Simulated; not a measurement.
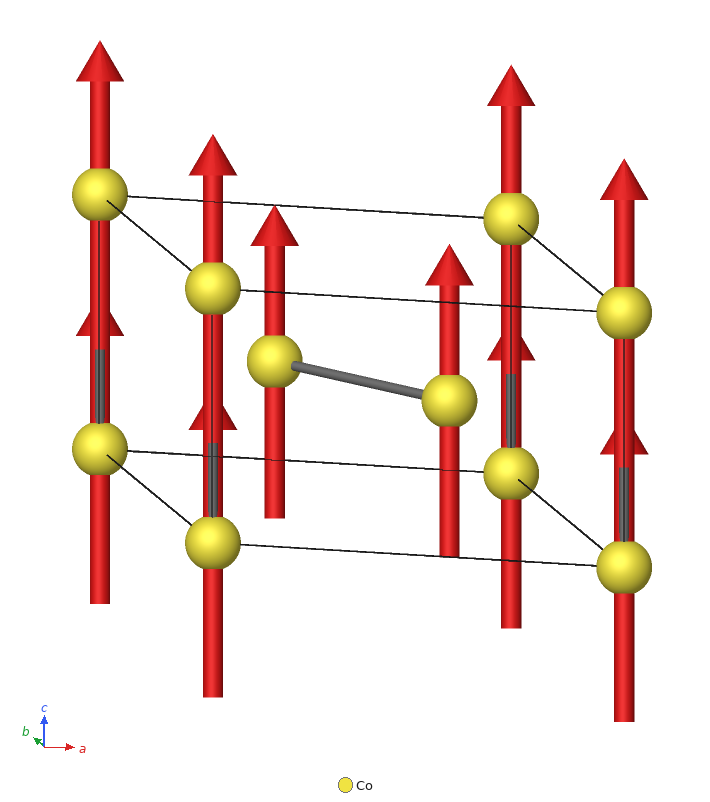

The figure gives a ball-and-stick picture of the atoms, viewed slightly off an axis. One simulation cell is framed, with atoms on its boundary repeated. Arrows are the site magnetic moments above 0.25 μB; longer means larger, and red and blue are up and down (without spin-orbit coupling the axis itself is arbitrary).

This is the state reached for Co. The numbers come from DFT PBE, scalar-relativistic, plane waves, PAW, using a kinetic-energy cutoff of 420 eV, k-point mesh 15×15×18, Gaussian smearing of 0.1 eV, collinear spins.

### Which kind of magnetic order is this?

Ferromagnetic (within this cell). Site moments: 3 Co +1.7 μB. The net spin moment of the whole cell is 4.9 μB.

The model was built from a textbook structure type filled with this element (whether it is the usual form wasn't checked). The final geometry of a relaxation with DFT PBE, scalar-relativistic, plane waves, PAW is shown.

The PBE cell relaxation behind this (3 atoms in its input) took 3.2 min (wall time) on one thread (processor not recorded). The program was a development build.
